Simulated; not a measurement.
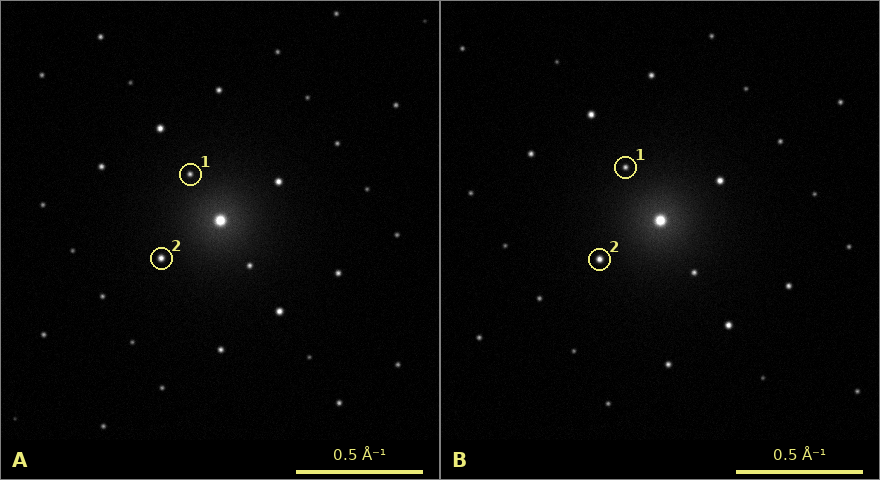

Kinematic electron diffraction patterns (120 kV, B = 0.5 Å², same scale) along [011] of the run's own cell, for the start and the end of one relaxation of YbS with DFT PBEsol, scalar-relativistic, plane waves, PAW. k mesh 8×8×6. The start is a generated model structure, and the relaxation ends in the nearest stationary point of its symmetry, not necessarily the ground state. Spot 1 is -1 0 0 and spot 2 is 0 -1 1 in both.

Start structure:

```yaml
crystal:
  lattice:
    - [4.58060, 0.00000, 0.00000]
    - [0.00000, 4.58060, 0.00000]
    - [0.00000, 0.00000, 5.70285]
  atoms:
    - { symbol: Yb, position: [0.00000, 0.50000, 0.00000] }
    - { symbol: Yb, position: [0.50000, 0.00000, 0.50000] }
    - { symbol: S, position: [0.00000, 0.00000, 0.25000] }
    - { symbol: S, position: [0.00000, 0.00000, 0.75000] }
```

Q: Which pattern belongs to the start structure, and which to the relaxed one?

A: A is the start: its cell gives d(1) = 4.581 Å, d(2) = 3.571 Å and an angle of 90.0°. B is the relaxed structure, with d(1) = 3.980 Å (-13.1 %), d(2) = 3.481 Å (-2.5 %) and 90.0°.

Q: What did the relaxation do to the structure and the energy?

A: The volume changed by -4.9 % to 28.45 Å³ an atom; the fractional coordinates hardly changed; the space group stayed P4_2/mmc (No. 131); the free energy fell by 330 meV an atom. Relaxed cell: a = 3.980 Å, b = 3.980 Å, c = 7.182 Å, α = 90.00°, β = 90.00°, γ = 90.00°.

Timing: the PBEsol cell relaxation behind this (4 atoms in its input) took 1.7 min (wall time) on 4 threads of Arm Neoverse N1, with a peak memory of 0.58 GiB. Command: `dft run input.yaml --threads 4 --pin off --max-ram 4096MiB --backend cpu --events-out ev --progress --plain --runs-dir out`. The host was shared with other jobs. The program was a development build.
